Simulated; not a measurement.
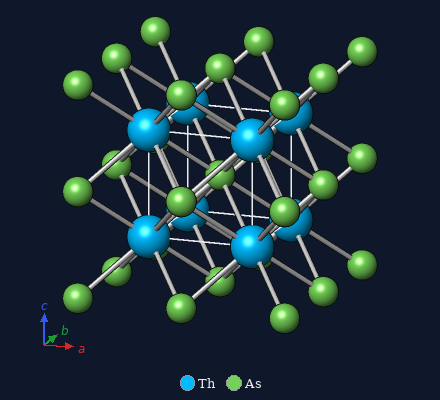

The structure; the drawing may span several cells.

Given this structure, the input geometry of an electronic-structure calculation (not necessarily at equilibrium); the starting structure was generated, so it need not be a known form of this composition, written in its standard cell:

```yaml
crystal:
  lattice:
    - [3.72934, 0.00000, 0.00000]
    - [0.00000, 3.72934, 0.00000]
    - [0.00000, 0.00000, 3.72934]
  atoms:
    - { symbol: Th, position: [0.00000, 0.00000, 0.00000] }
    - { symbol: As, position: [0.50000, 0.50000, 0.50000] }
```

### Predict the [210] zone-axis pattern (120 kV, kinematic, B = 0.8 Å²).

The spots form a rectangular net whose two shortest vectors correspond to d = 3.73 Å and 1.67 Å, 90.0° apart. They are 0 0 1 and 1 -2 0. The pattern has symmetry 2mm. No reflection of this zone is absent.

Strongest reflections with d > 0.80 Å, one of each family (|F|² from tabulated Gaussian fits of the electron scattering factors, times a small damping for the curvature of the Ewald sphere):

```json
{"hkl": "0 0 2", "d (Å)": "1.865", "I (strongest = 100)": "100"}
{"hkl": "1 -2 1", "d (Å)": "1.522", "I (strongest = 100)": "62"}
{"hkl": "0 0 1", "d (Å)": "3.729", "I (strongest = 100)": "54"}
{"hkl": "1 -2 3", "d (Å)": "0.997", "I (strongest = 100)": "18"}
{"hkl": "0 0 4", "d (Å)": "0.932", "I (strongest = 100)": "14"}
{"hkl": "1 -2 0", "d (Å)": "1.668", "I (strongest = 100)": "11"}
```

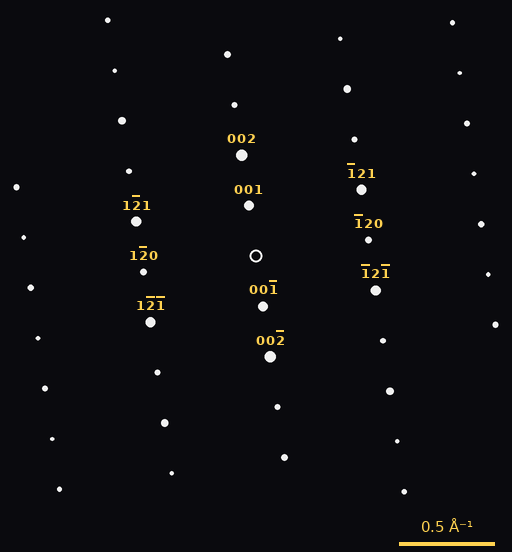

Calculated pattern, seen from the source side with [210] pointing towards the source.

Time and hardware: the PBE single point behind this (2 atoms in its input) took 3 s (wall time) on 2 threads (processor not recorded). The program was a development build.
